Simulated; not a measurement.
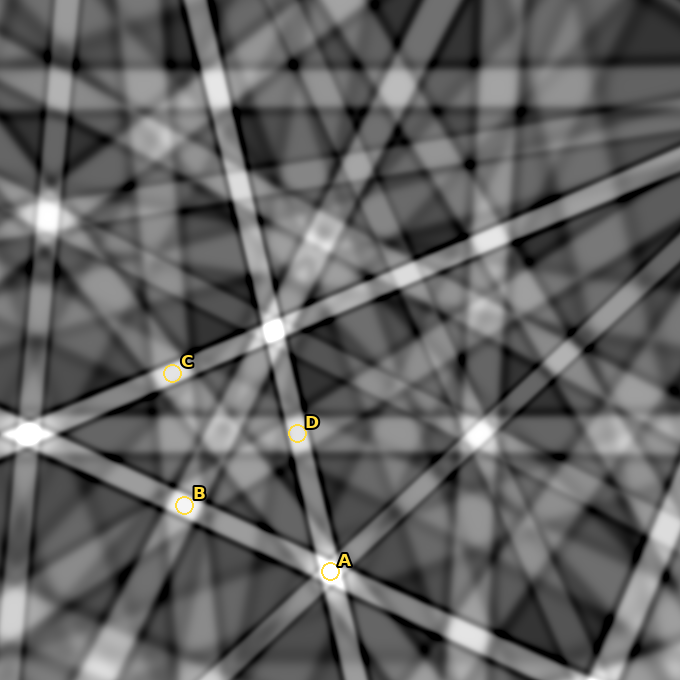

Simulated Kikuchi (electron backscatter) pattern at 15 kV: kinematic bands of width 2θ(Bragg) in gnomonic projection, seen from the camera side; the frame spans ±31° from its centre. Crystal: Sr, space group P6_3/mmc (No. 194), a = 4.103 Å, c = 6.721 Å (hexagonal axes). Structure: the geometry relaxed with the program, DFT, LDA (PW92), plane waves (420 eV) with PAW, scalar-relativistic; the starting structure was generated, so it need not be a known form of this composition.

```tsv
atom	site	symmetry	x	y	z
Sr	2c	-6m2	0.3333	0.6667	0.2500
```

Pole A is [101] and pole B is [212].

**Index the poles C and D.**

C is [322], 24.3° from A and 12.5° from B. D is [312], 13.3° from A and 12.5° from B.

**Which band joins A and B, and how wide is it?**

It comes from the planes common to both zones. The strongest order is 1 0 -1 with d = 3.142 Å, so the band is 2θ = 1.8° wide (λ = 0.0994 Å).

Run time: the run behind this (2 atoms in its input) took 8.9 s of wall time on 2 threads of Intel Xeon Platinum 8259CL (Skylake/Cascade Lake). The host was shared, so the time is rough. The program was a development build.
